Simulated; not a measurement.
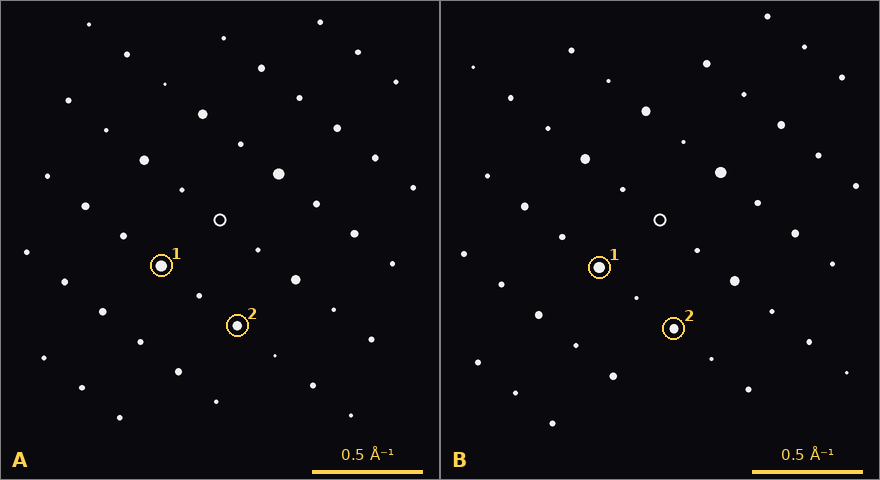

Kinematic electron diffraction patterns (120 kV, B = 0.5 Å², same scale) along [101] of the run's own cell, for the start and the end of one relaxation of CsO with DFT PBE, scalar-relativistic, plane waves, PAW. k mesh 8×6×6. The start is a generated model structure, and the relaxation ends in the nearest stationary point of its symmetry, not necessarily the ground state. Spot 1 is -1 0 1 and spot 2 is -1 -2 1 in both.

Start structure:

```yaml
crystal:
  lattice:
    - [4.29298, 0.00000, 0.00000]
    - [2.05460, 4.57383, 0.00000]
    - [1.72094, 0.64311, 5.96351]
  atoms:
    - { symbol: Cs, position: [0.21691, 0.25170, 0.26926] }
    - { symbol: Cs, position: [0.78309, 0.74830, 0.73074] }
    - { symbol: O, position: [0.53513, 0.36186, 0.57956] }
    - { symbol: O, position: [0.46487, 0.63814, 0.42044] }
```

Question: Which pattern belongs to the start structure, and which to the relaxed one?

Answer: A is the start: its cell gives d(1) = 2.946 Å, d(2) = 2.049 Å and an angle of 61.1°. B is the relaxed structure, with d(1) = 2.850 Å (-3.3 %), d(2) = 2.006 Å (-2.1 %) and 59.3°.

Question: Summarise the relaxation behind the change.

Answer: The volume changed by -0.8 % to 29.03 Å³ an atom; with the mean shift removed, the atoms moved by up to 0.09 Å relative to the cell; the space group stayed P-1 (No. 2); the free energy fell by 1.4 meV an atom. Relaxed cell: a = 4.319 Å, b = 5.069 Å, c = 6.268 Å, α = 75.47°, β = 70.32°, γ = 64.95°.

Cost: the PBE cell relaxation behind this (4 atoms in its input) needed 3.5 min (wall time) on one thread of Arm Neoverse V2, with a peak memory of 0.57 GiB. The command was `dft run input.yaml --threads 1 --pin off --max-ram 2560MiB --backend cpu --events-out ev --progress --plain --runs-dir out`. The host was shared, and the program was a development build.
